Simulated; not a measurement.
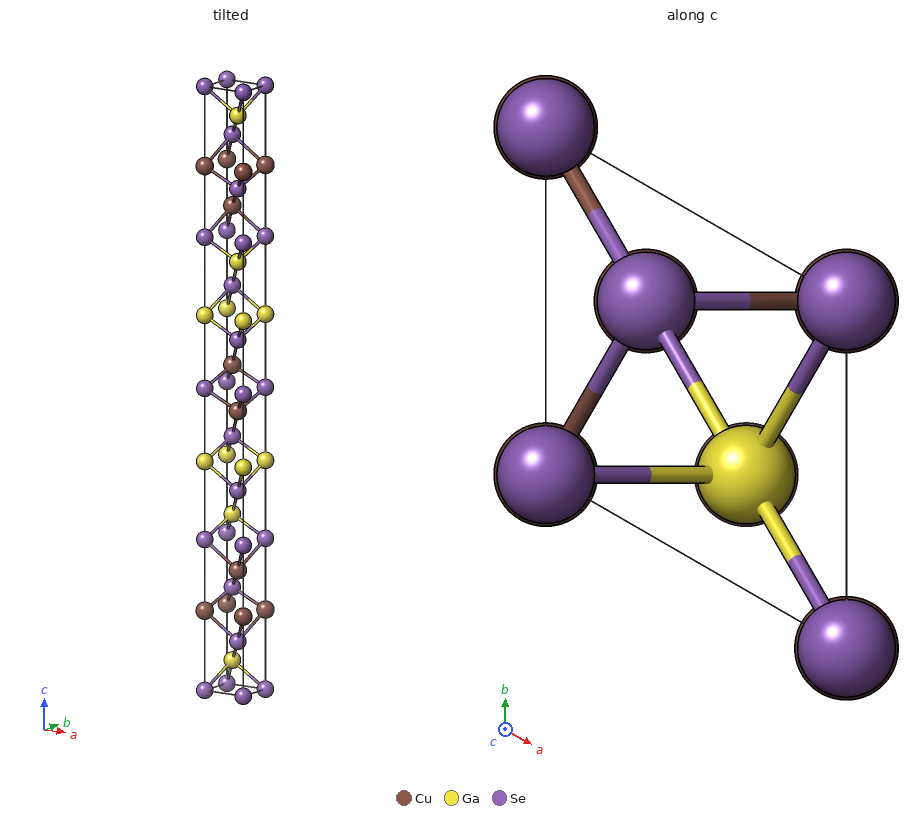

View slightly off an axis and along the c axis, drawn as a ball-and-stick model. The conventional unit cell is outlined; an atom on or near a face, edge or corner is repeated at each equivalent position.

GaCuSe$_{2}$, space group R-3m (No. 166), a = 3.728 Å, b = 3.728 Å, c = 36.932 Å, α = 90.00°, β = 90.00°, γ = 120.00°. The initial geometry was a structure type filled with these elements by a generator (whether the compound takes this form wasn't checked). Earlier steps of the study, as a rule a relaxation of our own, may have changed the cell and positions, so they can lie some per cent off the listed ones. A calculation with the program used it as input.

This one geometry was computed with an electronic-structure code (DFT, plane waves, PAW) at three levels of theory: PBE, PBE with spin-orbit coupling and r2SCAN. It was relaxed beforehand with r2SCAN.

Question: Which level gives the highest pressure at this volume, and what does that say about its equilibrium volume?

Answer: Highest: PBE (2.3 GPa) and PBE with spin-orbit coupling (2.3 GPa), which points to the largest equilibrium volume. Lowest, with the smallest volume: r2SCAN (0.0 GPa). Levels within 0.5 GPa of each other can't be told apart.

Question: How does the band gap change with the level of theory?

Answer: All levels give a metal.

Question: Collect the results in a table.

Answer:
| level | cutoff (eV) | k-mesh of the run's cell | gap (eV) | pressure (GPa) |
| --- | --- | --- | --- | --- |
| PBE | 420 | 8×8×8 | metal | 2.3 |
| PBE with spin-orbit coupling | 420 | 8×8×8 | metal | 2.3 |
| r2SCAN | 500 | 8×8×8 | metal | 0.0 |

Gaps are taken on the k-mesh, the band path or extra points of each run.

Run times: 3 timed runs behind this (inputs of 8 atoms) took 16 to 39 s of wall time each, on 2 threads of AMD EPYC 7R13 (Zen 3), plus one NVIDIA H100 GPU for one of the runs. Among them: PBE band structure, 26 s on 2 threads; r2SCAN single point, 39 s on 2 threads. Launch command of the longest: `dft run input.yaml --threads 2 --pin off --max-ram 29491MiB --backend cpu --events-out ev --progress --plain --runs-dir out`. The times give a sense of scale, and aren't a controlled comparison. The hosts were shared, so the times are rough. The program was a development build.
